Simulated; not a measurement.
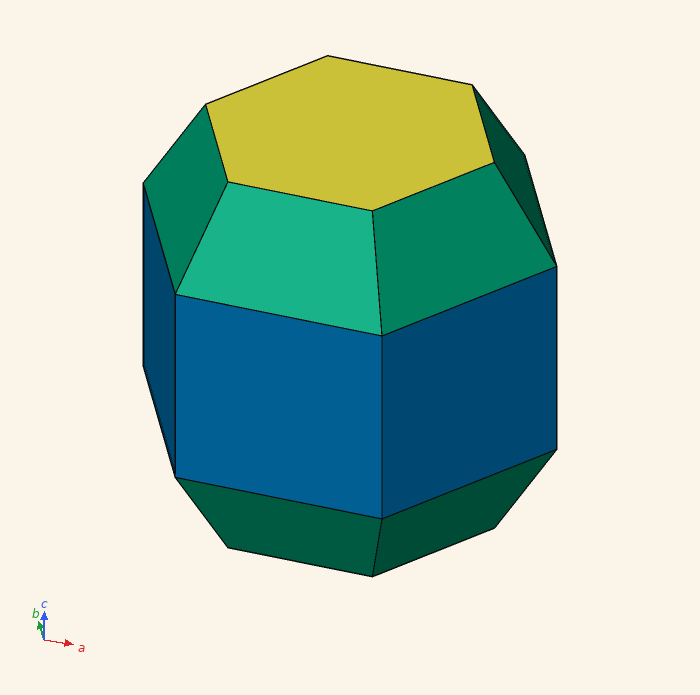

BFDH (Bravais–Friedel–Donnay–Harker) growth shape, computed from the cell and space group alone: each face lies at a distance from the centre proportional to 1/d(hkl), with d taken for the first order that the space group does not extinguish. It ignores bonding, solvent and kinetics. Faces of one form share a colour. Cell of AlAs: space group P6_3/mmc (No. 194), a = 3.788 Å, b = 3.788 Å, c = 5.972 Å, α = 90.00°, β = 90.00°, γ = 120.00°. Origin: the end point of a relaxation with DFT, PBE, plane waves, PAW; the starting structure was generated, so it need not be a known form of this composition. Forms under 0.4 % of the area are left out.

> Which form is which colour?

blue: {100} (d = 3.28 Å, 41 % of the area); teal: {101} (d = 2.88 Å, 40 % of the area); yellow: {002} (d = 2.99 Å, 18 % of the area).

Cost: the PBE relaxation behind this (4 atoms in its input) took 13 s (wall time) on 2 threads (processor not recorded). The command was `dft run input.yaml --threads 2 --pin off --max-ram 2211MiB --backend cpu --events-out ev --progress --plain --runs-dir out`. The program was a development build.
